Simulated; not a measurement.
# GdAg2 (slab): what the fields show

Input

```
crystal:
  lattice:
    - [5.4058867262, 0.0, 0.0]
    - [2.7655091086, 4.6449510941, 0.0]
    - [0.0, 0.0, 22.3429546723]
  atoms:
    - { symbol: Gd, position: [0.5, 0.5, 0.380433122], spin: 7.83 }
    - { symbol: Ag, position: [0.1716629522, 0.1716629522, 0.380433122] }
    - { symbol: Ag, position: [0.8283370478, 0.8283370478, 0.380433122] }
    - { symbol: Gd, position: [0.0, 0.0, 0.5], spin: 7.83 }
    - { symbol: Ag, position: [0.6716629522, 0.6716629522, 0.5] }
    - { symbol: Ag, position: [0.3283370478, 0.3283370478, 0.5] }
    - { symbol: Gd, position: [0.5, 0.5, 0.619566878], spin: 7.83 }
    - { symbol: Ag, position: [0.1716629522, 0.1716629522, 0.619566878] }
    - { symbol: Ag, position: [0.8283370478, 0.8283370478, 0.619566878] }
basis:
  ecutwfc: 420
kpoints:
  mp_grid: { grid: [6, 6, 1] }
hamiltonian:
  xc: pbe
  hubbard: { sites: [{ species: Gd, l: f, u_eff: 6.0 }] }
scf:
  occupations: { method: gaussian, width: 0.1 }
  lower_state_search: "off"
output:
  forces: true
  eigenvalues: true
  populations: true
  write_density: true
  write_potential: true
  elf: true
  volumetric_format: npy
magnetization:
  spin_polarized: true
relax:
  adjacent_minimum: "off"
  f_tol: 0.03
  max_steps: 70
  constraints: [{ sites: [0, 1, 2] }]
efield:
  axis: 3
  dipole_correction: true
  ramp_width: 0.04
```

Command:

```sh
dft run input.yaml --threads 8 --pin off --max-ram 14336MiB --backend cpu --events-out ev --progress --plain --runs-dir out
```

The fields are those of the relaxed geometry.

Built by placing these elements on a known structure type; Hubbard U of 6 eV on Gd f only; spin-polarised.

Method: DFT PBE+U, scalar-relativistic, plane waves, PAW.

In a PAW calculation such maps are meaningful between the atoms, not at the nuclei.

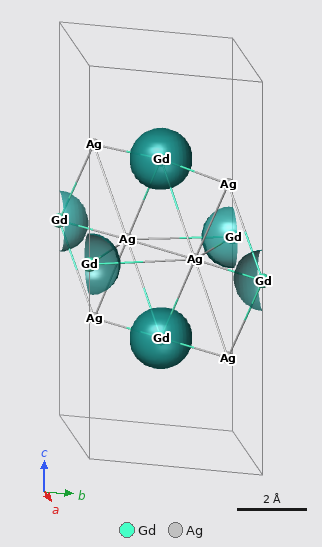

Figure 1. Isosurface of the spin density at +0.2 e/Å³ (teal), seen at an oblique angle. Sticks mark near contacts.

Q: Where is the spin, and how is it ordered?

A: The largest spin moments sit on Gd: +7.2 μB (×3) in one cell of 9 atoms: parallel moments (a ferromagnetic arrangement) in this solution. The cell of the calculation (9 atoms) carries 22.4 μB of net spin moment.

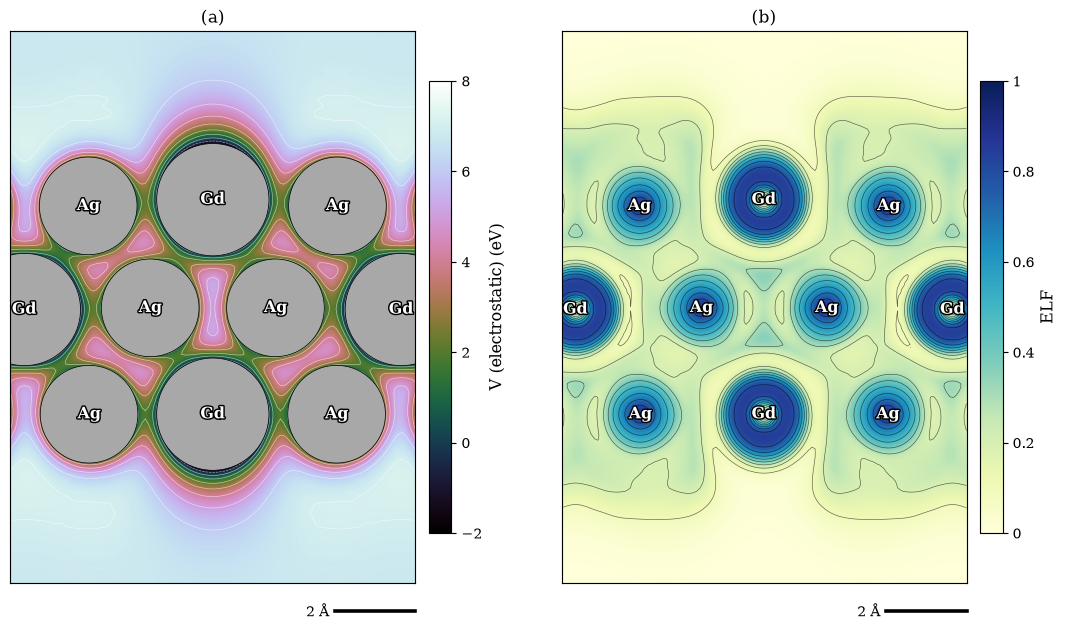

Figure 2. (a) electrostatic potential energy of an electron; (b) ELF on the (11̄0) plane of the calculation cell, a cut from vacuum to vacuum. Grey discs cover the atomic cores in the potential map.

Q: What does the map show?

A: The section cuts through Gd and Ag sites.
Ag–Ag (2.98 Å): the ELF is about 0.20 at the midpoint; no shared electron pair shows on this line.
Gd–Ag (3.03 Å): the ELF is about 0.15 at the midpoint; no shared electron pair shows on this line.
Ag–Ag (3.06 Å): the ELF is about 0.15 at the midpoint: no localised pair shows between them.
Gd–Ag (3.08 Å): the ELF is about 0.20 at the midpoint (no localised pair shows between them).
Ag–Ag (3.12 Å): the ELF is about 0.25 at the midpoint: no localised pair shows between them.
The features right at Gd and Ag lie inside the PAW spheres, where the map follows smoothed inner orbitals and isn't to be read closely.

Q: Does the calculation make it a metal, or give it a gap?

A: It is gapless in this calculation (a metal or semimetal).

Run time: the PBE+U relaxation behind this (9 atoms in its input) took 4.2 min of wall time on 8 threads of Arm Neoverse N1, with a peak memory of 3.3 GiB. The host was shared, and the program was a development build.
